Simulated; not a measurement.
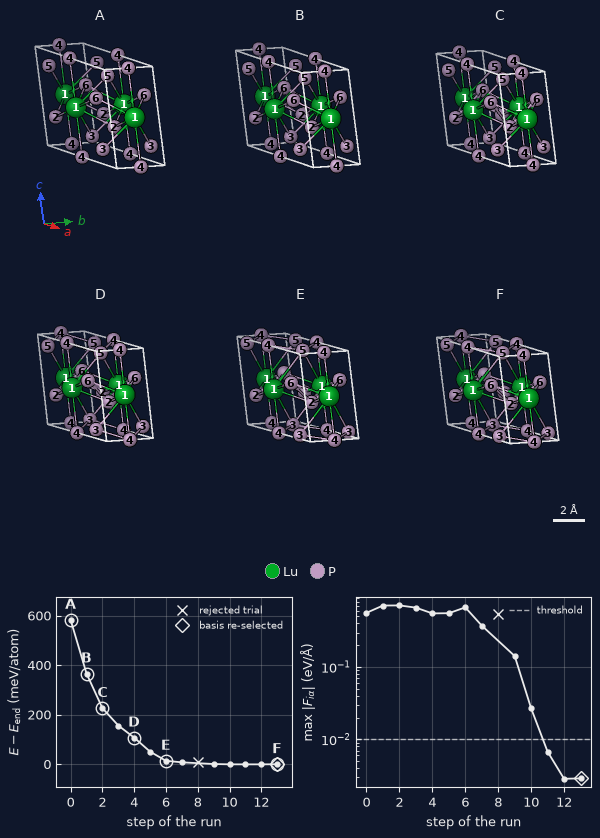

Frames of a relaxation of crystalline LuP5 (built on the YMg5-12 type type), marked on the history of the run. Style: ball-and-stick. Shown: the conventional cell (2 times the calculation's cell), slightly off an axis. Lengths and directions refer to the drawn axes.

Computed with an electronic-structure code, DFT, PBEsol, plane waves, PAW. Settings: plane-wave cutoff 420 eV; k-point mesh 6 × 6 × 4; occupations fermi dirac; smearing width 0.03 eV; no spin polarisation; cell and atoms relaxed; force threshold 0.01 eV/Å; at most 120 steps.

### What happens along the run?

The largest moves relative to the cell, 0.65 Å, are those of P3 and P5. P3 goes roughly along −c. Lu stays in place. Cell: a 11.059 → 9.988 Å (−9.7 %), b 3.416 → 3.454 Å (+1.1 %), c 6.534 → 5.745 Å (−12.1 %), β 107.9° → 107.1°. Volume −19.4 %. Some distances before and after: P2–P5 3.143 → 2.358 Å, P2–P6 2.889 → 2.336 Å, P3–P4 2.958 → 2.423 Å, Lu1–P2 3.410 → 2.949 Å. Among the angles between lasting bonds that change: Lu1–P2–Lu1 68.2° → 75.3°, Lu1–P2–Lu1 127.2° → 132.3°, Lu1–P5–Lu1 69.3° → 67.0°. The space group stays C2/m (No. 12). The energy falls by 583 meV per atom in 11 accepted moves (13 points after the start). The largest force component goes from 0.56 to 0.0029 eV/Å. The pressure goes from −15.82 to −0.03 GPa. The line search rejected the trial step at point 8 of the run, counted from 0. The SCF was repeated once at an unchanged geometry on a basis and grid sized afresh for the cell, which shifted the energy by 0.4 meV per atom at most. Cost: 78 s on 2 threads of Arm Neoverse V1 (shared host), peak memory 0.49 GiB. Energy changes below include the shifts from bases selected anew. From step 0 to 1: P atoms move most (0.05 Å), volume −11.4 %, energy −217 meV per atom. From step 1 to 2: P atoms move most (0.10 Å), volume −9.6 %, energy −140 meV per atom. From step 2 to 4: P atoms move most (0.29 Å), volume −5.3 %, energy −119 meV per atom. From step 4 to 6: P atoms move most (0.34 Å), volume +7.6 %, energy −93.6 meV per atom. From step 6 to 13: P atoms move most (0.07 Å), volume −1.2 %, energy −13.9 meV per atom.
